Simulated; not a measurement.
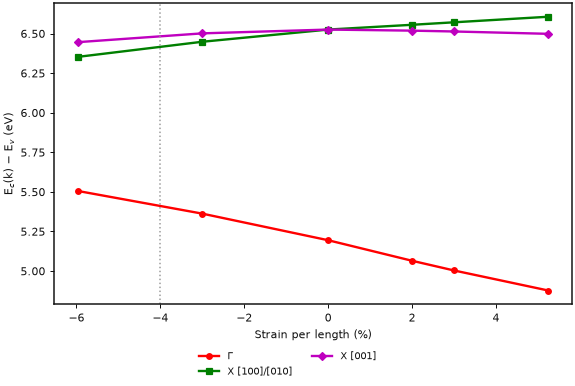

Lowest conduction level at each named k point, counted from the valence-band top at Γ. One run is left out (dotted line).

System: rocksalt KCl, space group Fm-3m (No. 225), 2 atoms in the primitive cell, relaxed with r2SCAN; unstrained, cubic a = 6.290 Å. The cell is strained biaxially in the xy plane; the length along z is relaxed again with r2SCAN. Points keep the names of the unstrained cell; those that the strain makes unlike carry their directions on the cubic axes x, y, z. Computed with an electronic-structure code: PBE, built-in PAW set, no spin polarisation, no spin-orbit coupling, 8×8×8 k mesh, 420 eV cutoff, Fermi-Dirac smearing of 0.02 eV.

| strain | Γ (eV) | X [100]/[010] (eV) | X [001] (eV) |
| --- | --- | --- | --- |
| −5.97 % | 5.51 | 6.35 | 6.45 |
| −3 % | 5.36 | 6.45 | 6.50 |
| 0 % | 5.19 | 6.53 | 6.53 |
| +2 % | 5.06 | 6.56 | 6.52 |
| +3 % | 5.00 | 6.57 | 6.51 |
| +5.25 % | 4.88 | 6.61 | 6.50 |

Fill in the row for −4 %.

Fits through the other points give 5.41 eV at Γ, 6.42 eV at X [100]/[010] and 6.48 eV at X [001] (parabolas). The run itself gives 5.42, 6.42 and 6.48 eV, within 0.01 eV of the estimates.

How does the strain split the X points of the conduction band?

Unstrained, the X points are equivalent. At −5.97 % the lowest conduction level is 6.35 eV at X [100]/[010] and 6.45 eV at X [001] above the valence top, a splitting of 0.09 eV, or 16 meV for each 1 % of strain on average.

The strain splits the threefold valence top at Γ, and levels count from its highest part. LDA, GGA and most meta-GGA functionals understate gaps.

Run times: 7 timed runs behind this (PBE single point; inputs of 2 atoms) needed 0.56 to 4.4 s of wall time each (median 0.96 s), on 2 to 4 threads of various Arm Neoverse and Intel Xeon processors (where recorded). Some hosts were shared, and the program was a development build.
